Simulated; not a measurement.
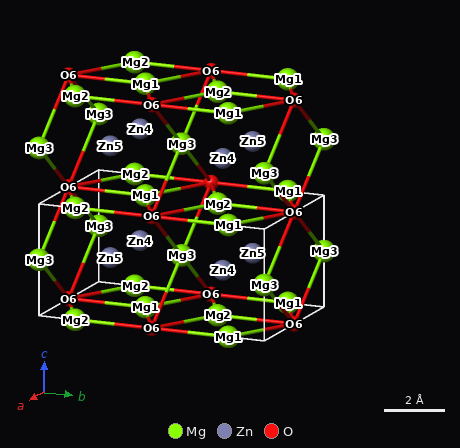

Starting structure of crystalline Mg3Zn2O (a generated structure, set up in Cmmm) (coarse preliminary run). Style: ball-and-stick. Shown: the conventional cell (2 times the calculation's cell), repeated 1 × 1 × 2 with one cell outlined, slightly off an axis. Lengths and directions refer to the drawn axes.

These are results of DFT PBE, scalar-relativistic, plane waves, PAW, not measurements.

The input:
```yaml
crystal:
  lattice:
    - [2.49270607, -4.17669119, 0.0]
    - [2.49270607, 4.17669119, 0.0]
    - [0.0, 0.0, 3.9147502]
  atoms:
    - { symbol: Mg, position: [0.1601293, 0.8398707, 0.0] }
    - { symbol: Mg, position: [0.8398707, 0.1601293, 0.0] }
    - { symbol: Mg, position: [0.0, 0.0, 0.5] }
    - { symbol: Zn, position: [0.0, 0.5, 0.5] }
    - { symbol: Zn, position: [0.5, 0.0, 0.5] }
    - { symbol: O, position: [0.5, 0.5, 0.0] }
basis:
  ecutwfc: 420
kpoints:
  mp_grid: { grid: [4, 4, 4] }
hamiltonian:
  xc: pbe
scf:
  occupations: { method: gaussian, width: 0.1 }
  lower_state_search: "off"
output:
  forces: true
  stress: true
  eigenvalues: true
relax:
  adjacent_minimum: "off"
  f_tol: 0.04
  max_steps: 70
  cell: { stress_tol: 0.4 }
```

Launched with:
```bash
dft run input.yaml --threads 1 --pin off --max-ram 2560MiB --backend cpu --events-out ev --progress --plain --runs-dir out
```

**What does the optimiser find from here?**

The largest moves relative to the cell, 2.22 Å, are those of Mg1 and Mg2. Mg2 goes along +b. Zn and O stay in place. The drawn cell changes as follows: a 4.985 → 4.625 Å (−7.2 %), b 8.353 → 11.950 Å (+43.1 %), c 3.915 → 4.547 Å (+16.1 %); the volume changes by +54.1 %. Among the contacts that change: Mg1–Mg2 2.675 → 8.273 Å, Mg1–Mg3 2.371 → 4.720 Å, Mg1–O6 2.829 → 4.739 Å, Mg1–O6 (another image) 2.839 → 1.839 Å. The space group stays Cmmm (No. 65). After 22 accepted moves (27 points after the start) the energy has fallen by 1363 meV per atom. Largest force component: 2 eV/Å at the start, 0.0075 eV/Å at the end. The pressure goes from 37.85 to 0.07 GPa. The line search rejected the trial steps at points 22, 23 of the run, counted from 0. The SCF was repeated 3 times at an unchanged geometry on a basis and grid sized afresh for the cell, which shifted the energy by 73.0 meV per atom at most. The run took 5.3 min on 1 thread of Intel(R) Xeon(R) Processor @ 2.50GHz (Skylake/Cascade Lake), on a shared host, peak memory 0.46 GiB.

The structure at the end:

```
Mg Zn O
1.0
     2.31246   -5.97496    0.00000
     2.31246    5.97496    0.00000
     0.00000    0.00000    4.54658
Mg Zn O
3 2 1
Direct
  0.34614 0.65386 0.00000
  0.65386 0.34614 0.00000
  0.00000 0.00000 0.50000
  0.00000 0.50000 0.50000
  0.50000 0.00000 0.50000
  0.50000 0.50000 0.00000
```

After the run, drawn alike:

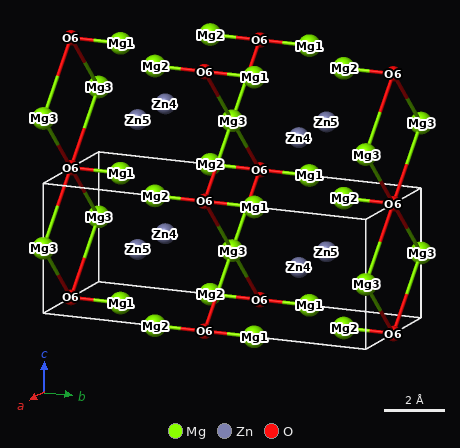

Limits of the set-up: the k-point mesh may be coarse for a cell with partly filled bands; without a dispersion correction the spacing of layers or molecules that only dispersion holds together is unreliable.
